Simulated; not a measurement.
System: Ga₂O₃.

How it was computed, with an electronic-structure code: relaxed lattice of one prototype by several density functionals, zero stress, symmetry kept, spin-unpolarised plane waves.

```tsv
setting	value
prototype	corundum host
atoms in cell	10
periodic directions	3
```

What does the calculation give for the volume per atom by functional? The cases: PBEsol; r2SCAN; PBE.

r2SCAN gives 9.641 Å³, PBEsol 9.708 Å³ and PBE 10.059 Å³. The lattice constant a, in Å, is 5.000 for PBEsol, 4.985 for r2SCAN and 5.058 for PBE. The lattice constant c, in Å, is 13.449 for PBEsol, 13.442 for r2SCAN and 13.623 for PBE.

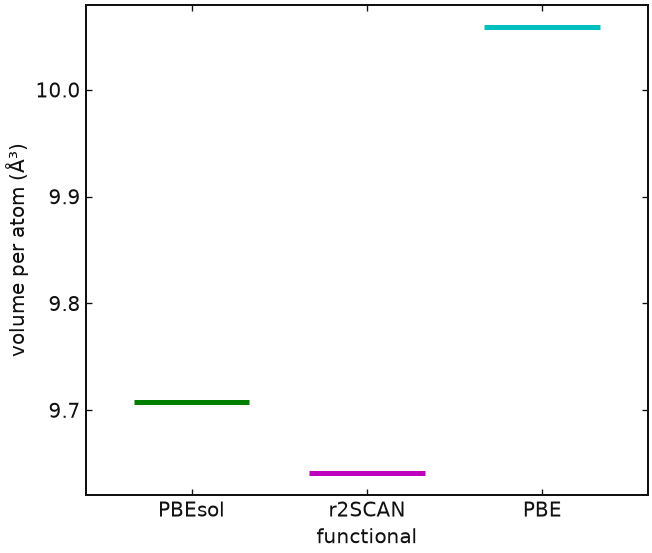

Timing: 3 timed runs behind this (inputs of 10 atoms) took 27 to 48 s of wall time each, on 2 threads of AMD EPYC 7R13 (Zen 3). The machines were shared, and the program was a development build.
